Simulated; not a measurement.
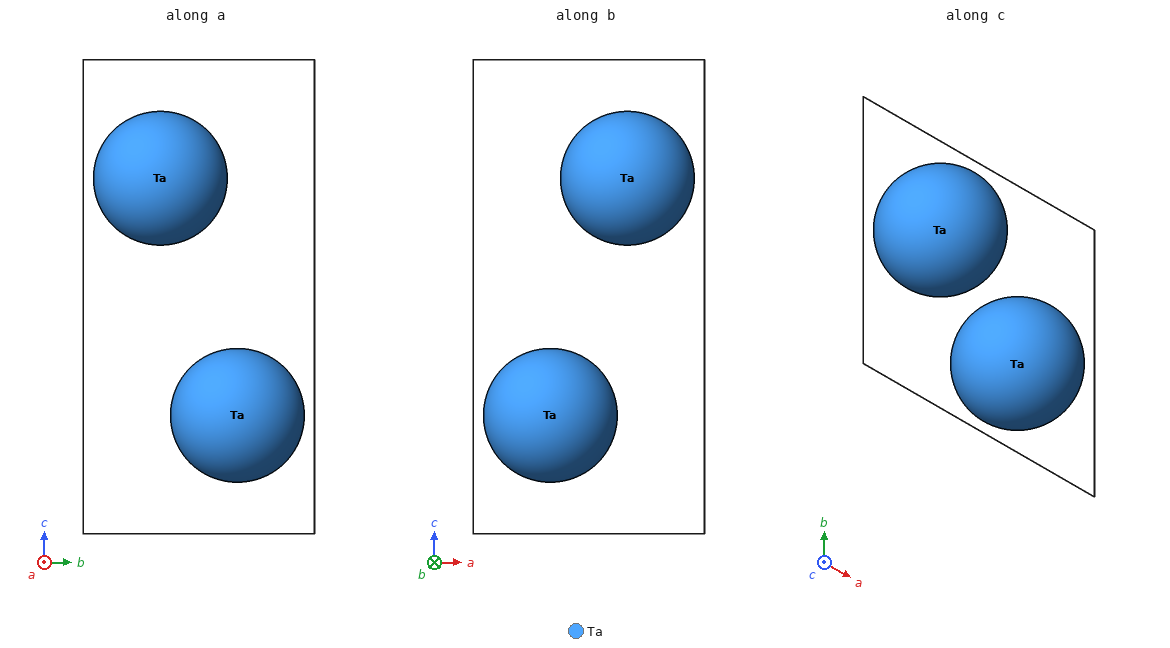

Structure drawing (spheres-only), viewed along the a axis, along the b axis and along the c axis. The edges of the conventional unit cell are marked.

Lattice parameters: a = 2.886 Å, b = 2.886 Å, c = 5.128 Å, α = 90.00°, β = 90.00°, γ = 120.00°.

### Give the structure in the form of a table of Wyckoff sites.

Space group P6_3/mmc (No. 194).
| atom | site | x | y | z |
| --- | --- | --- | --- | --- |
| Ta | 2c | 0.3333 | 0.6667 | 0.2500 |

Starting structure: a structure type filled with this element by a generator (whether the element takes this form wasn't checked). The structure drawn was relaxed with DFT, r2SCAN, plane waves (500 eV) with PAW, scalar-relativistic.

Cost: the r2SCAN relaxation behind this (2 atoms in its input) took 61 s on one thread of Intel Xeon Platinum 8259CL (Skylake/Cascade Lake). The host was shared, so the time is rough. The program was a development build.
